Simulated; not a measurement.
# Twisted h-AlN/h-SiC alternating trilayer, 46.83° (114 atoms): geometry optimisation

Wanted: the relaxed structure of twisted h-AlN/h-SiC alternating trilayer, 46.83° (114 atoms) and its electronic structure.

Method: Kohn-Sham DFT, PBE+D3(BJ), PAW (set soft_2), plane waves.

## 1. Starting point

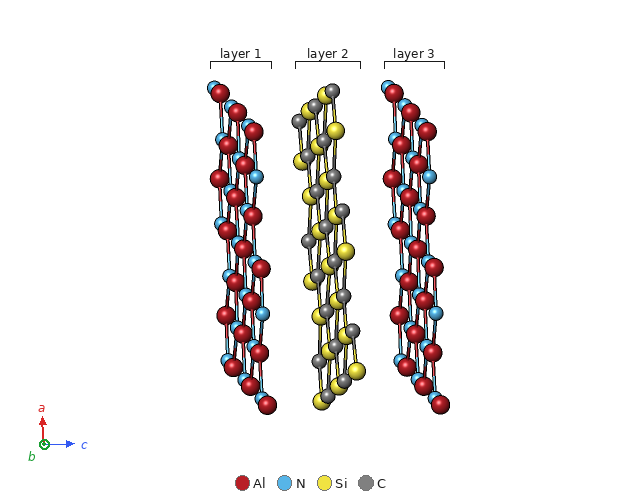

The cell as given, from the side, with the c axis across the page (aluminium red, nitrogen blue, silicon yellow, carbon grey).

The cell holds 114 atoms: 38 Al, 38 N, 19 Si and 19 C. Cell: a = 13.578 Å, b = 13.578 Å, c = 20.350 Å, α = 90.0°, β = 90.0°, γ = 120.0°. It derives from AlN and SiC. h-AlN (a = 3.13 Å) under h-SiC (a = 3.1 Å), alternating trilayer, commensurate cell of 19 unit cells a layer, twist 46.83 deg, both strained to the mean lattice constant; facing planes 3.16, 3.19 Å apart; 14 Å of vacuum; layers as built, displaced by a Gaussian of 0.01 Å. Regions: layer 1, 38 atoms (19 Al and 19 N); layer 2, 38 atoms (19 Si and 19 C); layer 3, 38 atoms (19 Al and 19 N). Vacuum lies along c.

What the set-up can't give: Sampling is at Γ alone, for a cell whose shortest periodic width is 12 Å.

## 2. Single point at the start

The forces at the start show how far the geometry lies from a minimum of this functional.

Input file input.yaml:

```yaml
crystal:
  lattice:
    - [13.578, 0.0, 0.0]
    - [-6.789, 11.75889, 0.0]
    - [0.0, 0.0, 20.35]
  atoms:
    - { symbol: Al, position: [0.17526, 0.77311, 0.34372] }
    - { symbol: "N", position: [0.19408, 0.65144, 0.34386] }
    - { symbol: Al, position: [0.28036, 0.03471, 0.34397] }
    - { symbol: "N", position: [0.29824, 0.91356, 0.3434] }
    - { symbol: Al, position: [0.12217, 0.13874, 0.34316] }
    - { symbol: "N", position: [0.14173, 0.01754, 0.34347] }
    - { symbol: Al, position: [0.2291, 0.40451, 0.3441] }
    - { symbol: "N", position: [0.24615, 0.28161, 0.34398] }
    - { symbol: Al, position: [0.3331, 0.66555, 0.34387] }
    - { symbol: "N", position: [0.35049, 0.54282, 0.3434] }
    - { symbol: Al, position: [0.43691, 0.92925, 0.34462] }
    - { symbol: "N", position: [0.45583, 0.80749, 0.3438] }
    - { symbol: Al, position: [0.3861, 0.29893, 0.34548] }
    - { symbol: "N", position: [0.40352, 0.17436, 0.3446] }
    - { symbol: Al, position: [0.49251, 0.56158, 0.34371] }
    - { symbol: "N", position: [0.50968, 0.43962, 0.34386] }
    - { symbol: Al, position: [0.59698, 0.82376, 0.34406] }
    - { symbol: "N", position: [0.61332, 0.70302, 0.34368] }
    - { symbol: Al, position: [0.70172, 0.08692, 0.34418] }
    - { symbol: "N", position: [0.72038, 0.96662, 0.34408] }
    - { symbol: Al, position: [0.54342, 0.19271, 0.34439] }
    - { symbol: "N", position: [0.56287, 0.07047, 0.34413] }
    - { symbol: Al, position: [0.64916, 0.45569, 0.3434] }
    - { symbol: "N", position: [0.6674, 0.33358, 0.34447] }
    - { symbol: Al, position: [0.75218, 0.71799, 0.34368] }
    - { symbol: "N", position: [0.77052, 0.59607, 0.34355] }
    - { symbol: Al, position: [0.85887, 0.9818, 0.34368] }
    - { symbol: "N", position: [0.87542, 0.85913, 0.34432] }
    - { symbol: Al, position: [0.80769, 0.35205, 0.34382] }
    - { symbol: "N", position: [0.82405, 0.22596, 0.34403] }
    - { symbol: Al, position: [0.91238, 0.61259, 0.34461] }
    - { symbol: "N", position: [0.92821, 0.49043, 0.34374] }
    - { symbol: Al, position: [0.0167, 0.87632, 0.34405] }
    - { symbol: "N", position: [0.03498, 0.75449, 0.34434] }
    - { symbol: Al, position: [0.96605, 0.24487, 0.34355] }
    - { symbol: "N", position: [0.98114, 0.12213, 0.34321] }
    - { symbol: Al, position: [0.06993, 0.50811, 0.34367] }
    - { symbol: "N", position: [0.08746, 0.38618, 0.34359] }
    - { symbol: Si, position: [0.75373, 0.0343, 0.49961] }
    - { symbol: C, position: [0.77281, 0.17496, 0.49939] }
    - { symbol: Si, position: [0.80613, 0.45446, 0.49981] }
    - { symbol: C, position: [0.82545, 0.59699, 0.49838] }
    - { symbol: Si, position: [0.649, 0.19327, 0.49918] }
    - { symbol: C, position: [0.66589, 0.33386, 0.49946] }
    - { symbol: Si, position: [0.48947, 0.92861, 0.49936] }
    - { symbol: C, position: [0.50899, 0.07042, 0.49903] }
    - { symbol: Si, position: [0.70264, 0.61477, 0.4987] }
    - { symbol: C, position: [0.7181, 0.75302, 0.49956] }
    - { symbol: Si, position: [0.54346, 0.35022, 0.49995] }
    - { symbol: C, position: [0.55986, 0.49194, 0.4997] }
    - { symbol: Si, position: [0.38547, 0.08664, 0.49965] }
    - { symbol: C, position: [0.40413, 0.22843, 0.49886] }
    - { symbol: Si, position: [0.59706, 0.77218, 0.49889] }
    - { symbol: C, position: [0.61411, 0.91265, 0.49903] }
    - { symbol: Si, position: [0.43889, 0.50997, 0.5006] }
    - { symbol: C, position: [0.45543, 0.6484, 0.49938] }
    - { symbol: Si, position: [0.28039, 0.24401, 0.49866] }
    - { symbol: C, position: [0.29835, 0.38636, 0.49891] }
    - { symbol: Si, position: [0.12232, 0.98315, 0.50072] }
    - { symbol: C, position: [0.14032, 0.12225, 0.49992] }
    - { symbol: Si, position: [0.33394, 0.66721, 0.49934] }
    - { symbol: C, position: [0.35099, 0.80649, 0.49935] }
    - { symbol: Si, position: [0.17533, 0.40301, 0.49912] }
    - { symbol: C, position: [0.19335, 0.54435, 0.49905] }
    - { symbol: Si, position: [0.01787, 0.14157, 0.49831] }
    - { symbol: C, position: [0.03594, 0.28137, 0.49931] }
    - { symbol: Si, position: [0.85993, 0.87675, 0.49929] }
    - { symbol: C, position: [0.87662, 0.01722, 0.49986] }
    - { symbol: Si, position: [0.22905, 0.82385, 0.49874] }
    - { symbol: C, position: [0.24578, 0.96409, 0.49947] }
    - { symbol: Si, position: [0.06988, 0.56132, 0.49897] }
    - { symbol: C, position: [0.08819, 0.7022, 0.49879] }
    - { symbol: Si, position: [0.91236, 0.29831, 0.49904] }
    - { symbol: C, position: [0.92974, 0.43816, 0.49844] }
    - { symbol: Si, position: [0.9666, 0.7201, 0.4983] }
    - { symbol: C, position: [0.98226, 0.85942, 0.49926] }
    - { symbol: Al, position: [0.17573, 0.77234, 0.65586] }
    - { symbol: "N", position: [0.19363, 0.64883, 0.65537] }
    [... 30 atom lines left out ...]
    - { symbol: Al, position: [0.01726, 0.87737, 0.65577] }
    - { symbol: "N", position: [0.0355, 0.75468, 0.65616] }
    - { symbol: Al, position: [0.9655, 0.24643, 0.65664] }
    - { symbol: "N", position: [0.98211, 0.12297, 0.65641] }
    - { symbol: Al, position: [0.0693, 0.50862, 0.65596] }
    - { symbol: "N", position: [0.08802, 0.38612, 0.65585] }
kpoints:
  mp_grid: { grid: [1, 1, 1] }
hamiltonian:
  xc: pbe
  dispersion: d3bj
scf:
  occupations: { method: fixed }
output:
  forces: true
  populations: true
  dos:
    method: { smearing: { sigma: 0.15 } }
    de: 0.1
    projected:
      site_lists:
        Al: [Al]
        C: [C]
        "N": ["N"]
        Si: [Si]
        layer_1: [0, 1, 2, 3, 4, 5, 6, 7, 8, 9, 10, 11, 12, 13, 14, 15, 16, 17, 18, 19, 20, 21, 22, 23, 24, 25, 26, 27, 28, 29, 30, 31, 32, 33, 34, 35, 36, 37]
        layer_2: [38, 39, 40, 41, 42, 43, 44, 45, 46, 47, 48, 49, 50, 51, 52, 53, 54, 55, 56, 57, 58, 59, 60, 61, 62, 63, 64, 65, 66, 67, 68, 69, 70, 71, 72, 73, 74, 75]
        layer_3: [76, 77, 78, 79, 80, 81, 82, 83, 84, 85, 86, 87, 88, 89, 90, 91, 92, 93, 94, 95, 96, 97, 98, 99, 100, 101, 102, 103, 104, 105, 106, 107, 108, 109, 110, 111, 112, 113]
  eigenvalues: true
```

The run is started by

```console
$ dft run input.yaml --threads 4 --pin off --max-ram 8192MiB --backend cpu --events-out ev --progress --plain --runs-dir out
```

Numbers of over 12 decimals in the logs are rounded to 6 here.

Log:

```text
Engine: dft, aarch64-unknown-linux-gnu
Pseudopotentials: kind: paw
Pseudopotential: Al, paw, valence charge 3, recommended cutoff 420 eV (normal), Al.paw
Pseudopotential: N, paw, valence charge 5, recommended cutoff 420 eV (normal), N.paw
Pseudopotential: Si, paw, valence charge 4, recommended cutoff 420 eV (normal), Si.paw
Pseudopotential: C, paw, valence charge 4, recommended cutoff 420 eV (normal), C.paw
Functional definition: PBE
  parameter kappa = 0.804
  parameter beta = 0.066725
  exchange = pbe_x(kappa = kappa, mu = beta*pi^2/3)
  correlation = pbe_c(beta = beta)
Crystal: 114 atoms, lattice volume = 3249.126 Å³
Basis set: ecut = 420 eV, 63501 PW (Γ), exchange–correlation on 192×192×288 points (8 copies of the dense FFT grid, shifted against one another)
Bands: 342, of which v1, the nominal top of the filled ones, is band 228 counted from 1 (227 counted from 0)
Symmetry: 1 space group operations
Space group: P1 (ITA 1), of the structure as read, at distance tolerance 1.5e-4 Å
k-points: 1
Non-local potential: Al, projectors of the file, l = 0: 2, l = 1: 2, l = 2: 1
Non-local potential: N, projectors of the file, l = 0: 2, l = 1: 2, l = 2: 1
Non-local potential: Si, projectors of the file, l = 0: 2, l = 1: 2, l = 2: 2
Non-local potential: C, projectors of the file, l = 0: 2, l = 1: 2, l = 2: 1
PAW form: soft (Blöchl's): semilocal exchange-correlation on the pseudo side does not see the compensation charge
PAW one-centre angular grid: Al, 110 points (default); XC on 64 Gauss nodes
PAW one-centre angular grid: N, 110 points (default); XC on 64 Gauss nodes
PAW one-centre angular grid: Si, 110 points (default); XC on 64 Gauss nodes
PAW one-centre angular grid: C, 110 points (default); XC on 64 Gauss nodes
Initial density: superposition of atomic densities (neutral atoms: chi_scale 0, normalization atom), corrected by the library's trained network
Initial wavefunctions: pseudopotential atomic-orbital guess
Functional: x = pbe(κ = 0.804, μ = 0.219515), c = pbe(β = 0.066725)
SCF iter   1: F=—  HF=-51937.929590 eV  |F-HF|=—  |Δ(HF+E_count)|=         —  Δρ=2.39e-3  dr2=5.76e-1  ethr=1.77e-3  ⟨swp⟩=6.0  Hψ=1481  notcnv=0  defer=111
preconditioner: auto → Resta (q_TF=auto, 1.967 Å⁻¹)  ε∞=2.7  [insulator: Δε(μ)=2.137 eV  Ē_g=10.738 eV  n_scr=438 (ndim 8)  ℏωp=13.9 eV  f_vac=0.486  ε∞_Penn≈2.7  vacuum switching on, ρ_ref=8.4e-3 e/Å³]
SCF iter   2: F=—  HF=-51937.846369 eV  |F-HF|=—  |Δ(HF+E_count)|=   8.32e-2  Δρ=1.28e-3  dr2=6.24e-2  ethr=1.26e-4  ⟨swp⟩=2.0  Hψ=422  notcnv=0  defer=112
SCF iter   3: F=—  HF=-51937.855711 eV  |F-HF|=—  |Δ(HF+E_count)|=   9.34e-3  Δρ=5.87e-4  dr2=1.34e-2  ethr=1.37e-5  ⟨swp⟩=3.0  Hψ=421  notcnv=0  defer=112
SCF iter   4: F=—  HF=-51937.858642 eV  |F-HF|=—  |Δ(HF+E_count)|=   2.93e-3  Δρ=2.06e-4  dr2=1.76e-3  ethr=2.94e-6  ⟨swp⟩=3.0  Hψ=377  notcnv=0  defer=112
SCF iter   5: F=—  HF=-51937.858947 eV  |F-HF|=—  |Δ(HF+E_count)|=   3.06e-4  Δρ=6.98e-5  dr2=1.70e-4  ethr=3.87e-7  ⟨swp⟩=2.0  Hψ=465  notcnv=0  defer=112
SCF iter   6: F=—  HF=-51937.858971 eV  |F-HF|=—  |Δ(HF+E_count)|=   2.33e-5  Δρ=3.12e-5  dr2=3.07e-5  ethr=3.72e-8  ⟨swp⟩=2.0  Hψ=453  notcnv=0  defer=108
SCF iter   7: F=—  HF=-51937.859722 eV  |F-HF|=—  |Δ(HF+E_count)|=   7.51e-4  Δρ=1.05e-5  dr2=4.43e-6  ethr=6.74e-9  ⟨swp⟩=2.0  Hψ=501  notcnv=0  defer=107
SCF iter   8: F=—  HF=-51937.859723 eV  |F-HF|=—  |Δ(HF+E_count)|=   1.57e-6  Δρ=3.28e-6  dr2=5.12e-7  ethr=9.72e-10  ⟨swp⟩=2.0  Hψ=463  notcnv=0  defer=107
SCF iter   9: F=-51937.859723 eV  HF=-51937.859723 eV  |F-HF|=1.79e-8  |Δ(HF+E_count)|=   1.54e-7  Δρ=1.26e-6  dr2=6.27e-8  ethr=2.19e-11  ⟨swp⟩=27.0  Hψ=3234  notcnv=0
SCF 1 converged in 9 iterations: F = -51937.859723 eV  dr2 = 6.27e-8
  greatest PAW one-centre occupation: 0.794 electrons in one spin orbital (limit 2), on the N atom at site 17 (counted from 0), in its partial waves of l = 0
SCF converged after 9 iterations
Free energy (F): -51937.859723 eV
Harris-Foulkes:  -51937.859723 eV  (|F-HF|=1.79e-8)
Internal energy: -51937.859723 eV  (E = F + TS)
E sigma→0 (E₀):  -51937.859723 eV
Fermi energy:    -0.020753 eV
--- Per-component energies (eV) ---
  E_band       = -2521.538139
  E_kinetic    = 8448.073379
  E_local      = -135346.158870  (includes V_loc(G=0)·N_el)
  E_nonlocal   = 3130.127551
  E_hartree    = 64179.694728
  E_xc         = -5783.465204
  E_vxc        = -6053.301992  (∫ρ·V_xc dr)
  E_paw        = -34247.414382  (= ΣΔE_a)
  E_vpaw       = -1059.690151  (= ΣTr[D̂ρ^β])
  E_aug_tail   = 0.003872  (compensation charges beyond the density's cutoff)
  E_ewald      = 47701.910374
  E_disp       = -20.631171  (pairwise vdW)
  E_smearing   = -0.000000  (= −TS)
  E_closure    = -0.000000  (closes the sum)
  Σ components = -51937.859723   (vs F -51937.859723, Δ=0.00e0)
--- Forces (eV/Å), atoms counted from 1 ---
  atom   1  Al     0.19975967    -0.08499194     0.07388964
  atom   2  N     -0.22656927    -0.65326568    -0.23837920
  atom   3  Al     0.19620023     0.24328012     0.15942631
  atom   4  N      0.04370495    -0.50134985    -0.16371660
  atom   5  Al    -0.00909357     0.52321295     0.33053174
  atom   6  N     -0.63867223    -0.49982556    -0.13379281
  atom   7  Al    -0.26210665    -0.33714636     0.06671764
  atom   8  N     -0.11276087    -0.69623540    -0.13389487
  atom   9  Al     0.01618041     0.35216070    -0.06724127
  atom  10  N      0.38426107     0.40319045    -0.23067397
  atom  11  Al     0.46510179     0.38025866    -0.12216640
  atom  12  N      0.32706048    -0.25897372    -0.17431816
  atom  13  Al     0.37081033    -0.18185780    -0.04219653
  atom  14  N     -0.26184767     0.19963754    -0.24191208
[...]
atom 113  Al     0.81488286     0.16637264    -0.01198625
  atom 114  N     -0.09725158     0.21646652     0.18342655
  max |Σ_I F_I| component: 6.08e-6 eV/Å
--- Band table (eV) ---
  k-point 0: bands = ["-14.4442", "-14.3099", "-13.8968", "-13.8836", [... 326 levels ...], "6.6598", "6.6817", "6.6897", "6.6969", "6.7066", "6.7238", "6.7623", "6.8163", "6.8270", "6.8280", "6.8534", "6.8617"]
--- Löwdin populations: 114 sites ---
  site symbol       q [e]
     0     Al      1.8574
     1      N      6.0720
     2     Al      1.8440
[...]
113      N      6.0844
  spilling = 0.010254 (of n_electrons = 456.000000)
```

Elapsed: 55 s, on 4 threads of Arm Neoverse V1, shared host; peak memory 3.5 GiB; 3.6 min of CPU time.

Read from the output:

```yaml
free_energy: -51937.8597 eV
free_energy_per_atom: -455.5953 eV/atom
scf_cycles: 9
r_m_s_force_component: 0.3421 eV/Å
longest_force: 1.334 eV/Å
fermi_energy: -0.02075 eV
spacing_of_highest_filled_and_lowest_empty_level: 1.972 eV
spilling_of_the_projection: 0.01025
```

The r.m.s. force component of 0.34 eV/Å sets the starting point.

Length of the force by element:

```tsv
element	coordination	atoms	mean length of the force (eV/Å)	spread	least	most
Al	all	38	0.516	0.245	0.0847	1.33
C	all	19	0.590	0.281	0.143	1.23
N	all	38	0.557	0.212	0.258	1.17
Si	all	19	0.527	0.197	0.188	0.861
```

(Continued in part 2 of 3.)

[Logs are printed without paths, hosts, clocks, repeated set-up lines and the standing remarks that a program may print on its own settings, such as how far it seeks lower states.]

[Hosts, paths, dates, database ids (printed as entryN), source tags and the programs' standing remarks are cut or masked in the printed files.]
